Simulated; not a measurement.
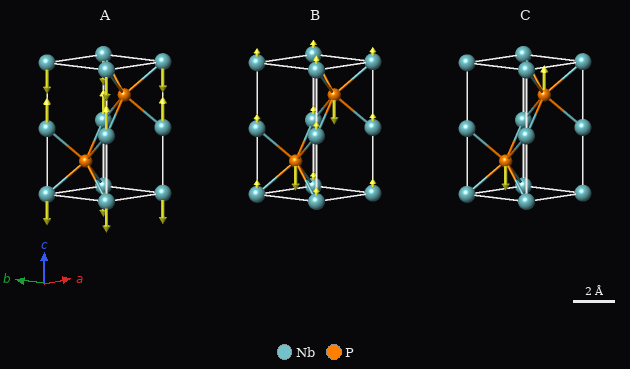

Three optical modes of solid NbP (a generated structure) at the zone centre, in no order. Displacements are drawn as yellow arrows; their common scale and sign are arbitrary. Style: ball-and-stick. Shown: the cell of the calculation, from a free direction.

Method: DFT PBE, scalar-relativistic, plane waves, PAW. Set-up: plane-wave cutoff 420 eV; k-point mesh 18 × 18 × 8; occupations fermi dirac; smearing width 0.15 eV; no spin polarisation.

The frequencies depend somewhat on the k-mesh and the smearing.

Q: Rank the modes by frequency, softest first.

A: A (247 cm⁻¹), B (319 cm⁻¹), C (404 cm⁻¹). A, B₂u: The P atoms stay at rest; all motion is along c; atoms of one kind move against one another, with no net shift of their sublattice. B, A₂u: The P sublattice moves against the Nb sublattice, along c; the kinetic energy is shared as P 75 %, Nb 25 %. C, B₁g: The Nb atoms stay at rest; all motion is along c; atoms of one kind move against one another, with no net shift of their sublattice. The crystal is metallic in this run.

Run time: the PBE phonon run behind this took 13 min of wall time on one thread of Arm Neoverse V1, with a peak memory of 2.5 GiB. The command was `dft run input.yaml --threads 1 --pin off --max-ram 3072MiB --backend cpu --events-out ev --progress --plain --runs-dir out`. The host was shared with other jobs. The program was a development build.
